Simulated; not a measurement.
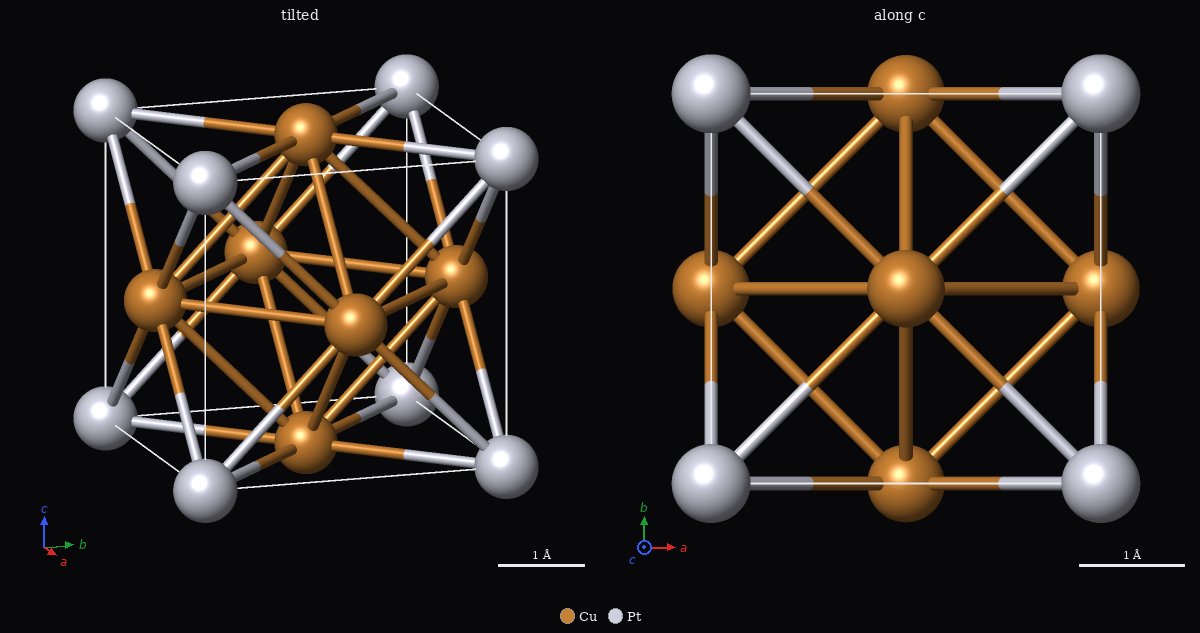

A ball-and-stick rendering, viewed slightly off an axis and along the c axis. The frame is the conventional unit cell; atoms at its boundary are shown with their periodic copies. Cell: a = 3.73 Å, b = 3.73 Å, c = 3.73 Å, α = 90.00°, β = 90.00°, γ = 90.00°.

Starting structure: a structure based on an entry of the Crystallography Open Database. Earlier steps of the study may have refined or changed the cell and positions. The program was used for an electronic-structure calculation on it.

In words:

Answer. The stoichiometry is Cu$_{3}$Pt. The lattice is primitive cubic and the space group Pm-3m (No. 221). This arrangement goes by the name Cu₃Au (L1₂) type. It has 4 atoms to the cell (3 Cu, 1 Pt). The neighbours of Cu are eight Cu and four Pt in a cuboctahedral arrangement (about 2.6 Å to Cu, 2.6 Å to Pt). Each Pt atom is coordinated by twelve Cu in a cuboctahedral arrangement at about 2.6 Å. The bonds build a three-dimensional framework.

All computed values are from the program, DFT PBE, scalar-relativistic, plane waves, PAW. Settings: a plane-wave cutoff of 420 eV, a 12×12×12 k-point grid, Gaussian smearing of 0.1 eV, no spin polarisation.

Classify it as metallic or gapped, with the value.

Answer. No gap: in this calculation bands cross the Fermi level.

What net charge does each kind of atom have (Bader)?

Answer. Cu +0.21 e; Pt -0.63 e.

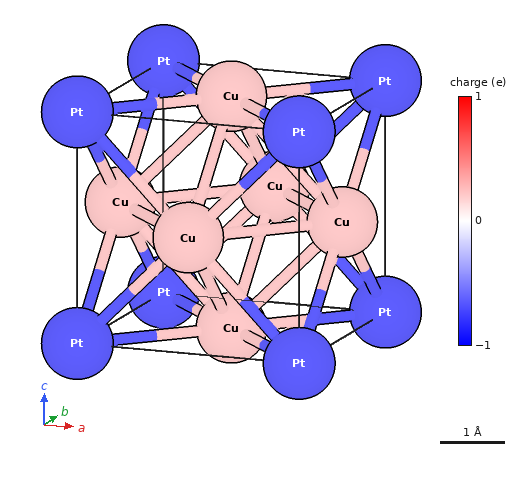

The atoms coloured by those charges. The run's cell of 4 atoms is drawn.

Is the structure relaxed at this level of theory?

Answer. Yes. All forces vanish to within 0.01 eV/Å. The pressure is 0.0 GPa, close to zero.

Time and hardware: the PBE single point behind this (4 atoms in its input) needed 54 s on one thread of Arm Neoverse V1, with a peak memory of 0.46 GiB. Command: `dft run input.yaml --threads 1 --pin off --max-ram 2560MiB --backend cpu --events-out ev --progress --plain --runs-dir out`. The host was shared, and the program was a development build.
